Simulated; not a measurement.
# Calculations on Ge₆₃Pt

### Relaxation

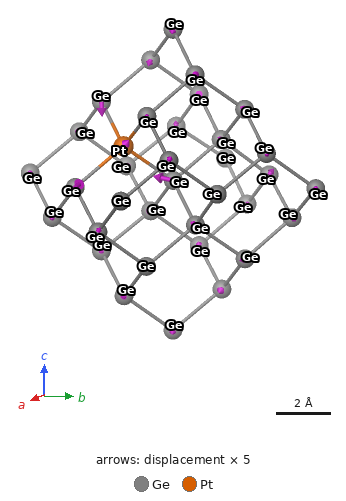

A relaxation of a defect cell of composition Ge63Pt (cell charge −1). The starting structure is drawn; purple arrows show the displacements, 5 times their true length.

Style: ball-and-stick. Shown: the atoms within 5.8 Å of the atom that moves most (axes of the cell of the calculation (origin shifted)), slightly off an axis.

Computed with DFT, PBEsol, PAW, plane waves. Settings: plane-wave cutoff 420 eV; k-point mesh 1 × 1 × 1; mesh shifted by (0.25, 0.25, 0.25); collinear spin; atoms relaxed in a fixed cell; force threshold 0.03 eV/Å; at most 80 steps.

Question: Atoms of which element are displaced furthest, and by how much?

Answer: Germanium: up to 0.17 Å, against 0.08 Å for platinum.

Question: Describe the change and its energy.

Answer: The largest move is that of a Ge atom, 0.17 Å roughly along −b. By element the largest moves are Ge 0.17 Å, Pt 0.08 Å. The cell stays as it was. Near-neighbour distances that change, for instance: Ge–Ge 2.418 → 2.506 Å, Ge–Pt 2.477 → 2.393 Å, Ge–Pt 2.454 → 2.381 Å, Ge–Ge 2.488 → 2.433 Å. Among the angles between lasting bonds that change: Ge–Ge–Pt 108.6° → 116.5°, Ge–Pt–Ge 107.8° → 113.2°, Ge–Ge–Ge 110.4° → 105.5°. After 3 geometry steps the energy has fallen by 0.658 eV per cell of the calculation. The largest force component goes from 1.3 to 0.016 eV/Å. The run took 15 s on 1 × NVIDIA GB300 Max-Q with 8 threads of Arm Neoverse-V2, peak memory 2.4 GiB.

Limits of the set-up: the cell is charged, on a uniform background, and energies carry no finite-size correction.

### Relaxation

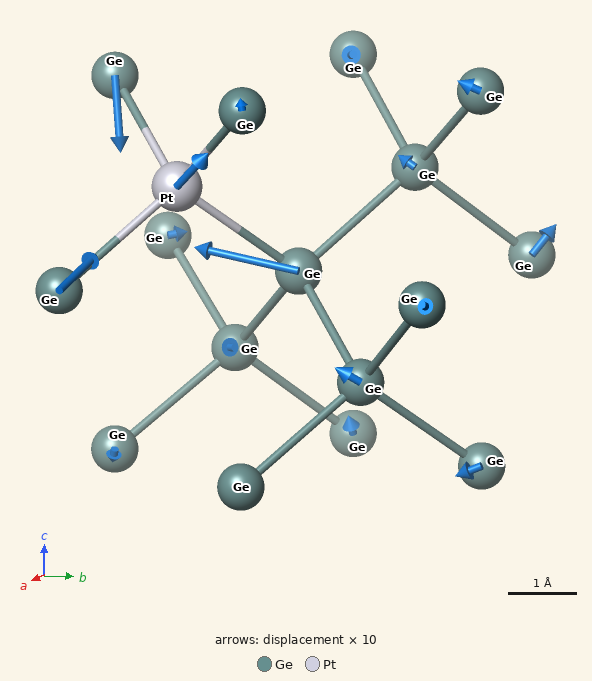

A relaxation of a defect cell of composition Ge$_{63}$Pt. The starting structure is drawn; blue arrows show the displacements, 10 times their true length.

A ball-and-stick model of the atoms within 4.2 Å of the atom that moves most (axes of the cell of the calculation (origin shifted)), seen slightly off an axis.

Computed with an electronic-structure code, DFT, PBEsol, PAW, plane waves. Set-up: plane-wave cutoff 420 eV; k-point mesh 1 × 1 × 1; mesh shifted by (0.25, 0.25, 0.25); no spin polarisation; atoms relaxed in a fixed cell; force threshold 0.03 eV/Å; at most 80 steps.

Question: Atoms of which element are displaced furthest, and by how much?

Answer: Germanium: up to 0.17 Å, against 0.09 Å for platinum.

Question: Describe the change and its energy.

Answer: The atom that moves furthest is a Ge atom (0.17 Å roughly along −b). Largest moves by element: Ge 0.17 Å, Pt 0.09 Å. The cell stays as it was. Some distances before and after: Ge–Ge 2.418 → 2.507 Å, Ge–Pt 2.477 → 2.391 Å, Ge–Pt 2.454 → 2.377 Å, Ge–Pt 2.442 → 2.389 Å. Among the angles between lasting bonds that change: Ge–Ge–Pt 108.6° → 116.7°, Ge–Pt–Ge 107.8° → 113.3°, Ge–Pt–Ge 109.8° → 104.9°. The energy falls by 0.669 eV per cell of the calculation in 3 geometry steps. Largest force component: 1.3 eV/Å at the start, 0.018 eV/Å at the end.

### Defect

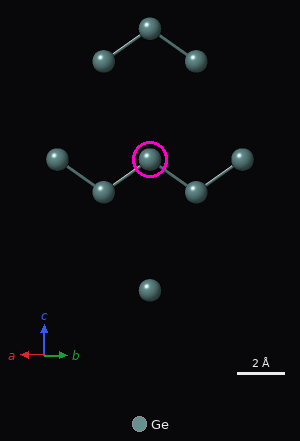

Perfect Ge. A ball-and-stick model of the atoms within 6.0 Å of one point, in a slice 3.4 Å thick across the line of sight, seen along [110].

Computed with DFT, PBEsol, PAW, plane waves. Settings: plane-wave cutoff 420 eV; k-point mesh 1 × 1 × 1; mesh shifted by (0.25, 0.25, 0.25); collinear spin. Fermi-Dirac smearing of 0.01 eV. A uniform background neutralises the charged cell. The axes drawn are those of the host's conventional cell.

A germanium atom is replaced by platinum at the ringed place, in charge state −1. The supercell has 64 sites, and the atoms are relaxed at the host's cell.

Predict the relaxed surroundings of the defect.

In the host the Ge atom has 4 Ge at 2.46 Å; the Pt atom ends with 4 Ge at 2.38 to 2.39 Å. Of the host's atoms, a germanium atom moves furthest from its site, by 0.14 Å. The Pt atom itself moves about 0.08 Å from where it was put, the exact value depending on how a shift of the host is counted. The cell's net moment is 0.77 μB.

The relaxed defect, seen from the same direction:

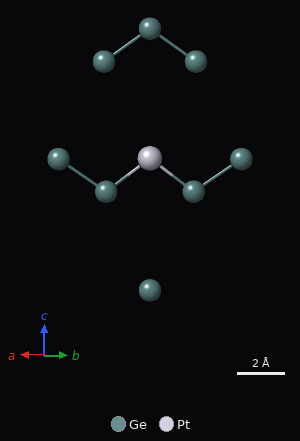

Limits of the set-up: the cell is charged, on a uniform background, and energies carry no finite-size correction.

### Defect

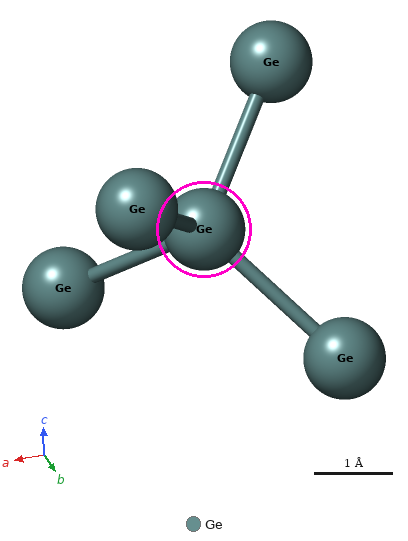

Perfect Ge. The picture is a ball-and-stick view of the atoms within 3.3 Å of one point, seen from a free direction.

These are results of DFT, PBEsol, PAW, plane waves, not measurements. Set-up: plane-wave cutoff 420 eV; k-point mesh 1 × 1 × 1; mesh shifted by (0.25, 0.25, 0.25); no spin polarisation. Fermi-Dirac smearing of 0.01 eV. The axes drawn are those of the host's conventional cell.

A germanium atom is replaced by platinum at the ringed place, in charge state 0. The supercell has 64 sites, and the atoms are relaxed at the host's cell.

**How do the neighbours respond?**

In the host the Ge atom has 4 Ge at 2.46 Å; the Pt atom ends with 4 Ge at 2.38 to 2.39 Å. Of the host's atoms, a germanium atom moves furthest from its site, by 0.14 Å. The Pt atom itself moves about 0.09 Å from where it was put, the exact value depending on how a shift of the host is counted.

The relaxed defect, seen from the same direction:

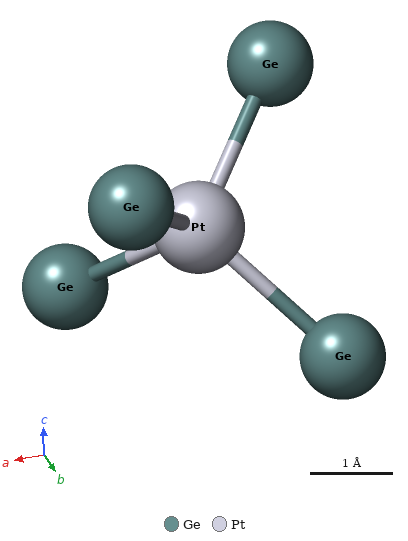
